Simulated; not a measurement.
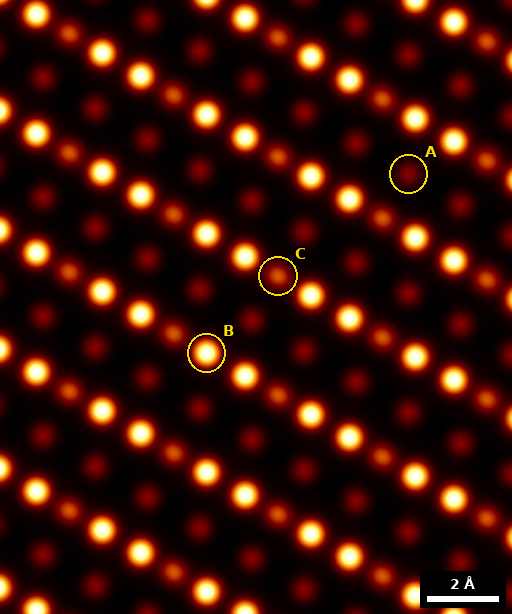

Z-contrast image of ThAs2 (P4/nmm, No. 129) along [221]. Simulated incoherent Z contrast: every atom adds Z^1.7 spread by a probe of 0.53 Å full width; channelling and multiple scattering are left out. The probe carries 15 % of its weight in a tail 2.5 times as wide. The display is stretched by a gamma of 0.8; percentages refer to the linear signal. Atomic positions: the end point of a relaxation at fixed volume with DFT PBE, scalar-relativistic, plane waves, PAW.

```xyz
6
Lattice="4.1288 0.0000 0.0000 0.0000 4.1288 0.0000 0.0000 0.0000 8.5329" Properties=species:S:1:pos:R:3 pbc="T T T"
Th    2.0644    0.0000    2.4107
Th    0.0000    2.0644    6.1222
As    2.0644    0.0000    5.4646
As    0.0000    2.0644    3.0683
As    0.0000    0.0000    0.0000
As    2.0644    2.0644    0.0000
```

**Name the elements in each circled column.**

A: As (1 As per 14.46 Å along the beam; about 20 % of the brightest peak). B: Th (1 Th per 14.46 Å along the beam; the brightest kind). C: As (2 As per 14.46 Å along the beam; about 35 % of the brightest peak). Brightness is counted from the darkest point of the image.

Time and hardware: the PBE fixed-volume relaxation behind this (6 atoms in its input) took 11 s (wall time) on 8 threads of Arm Neoverse V2. The command was `dft run input.yaml --threads 8 --pin off --max-ram 12288MiB --backend cpu --events-out ev --progress --plain --runs-dir out`. The host was shared, so the time is rough. The program was a development build.
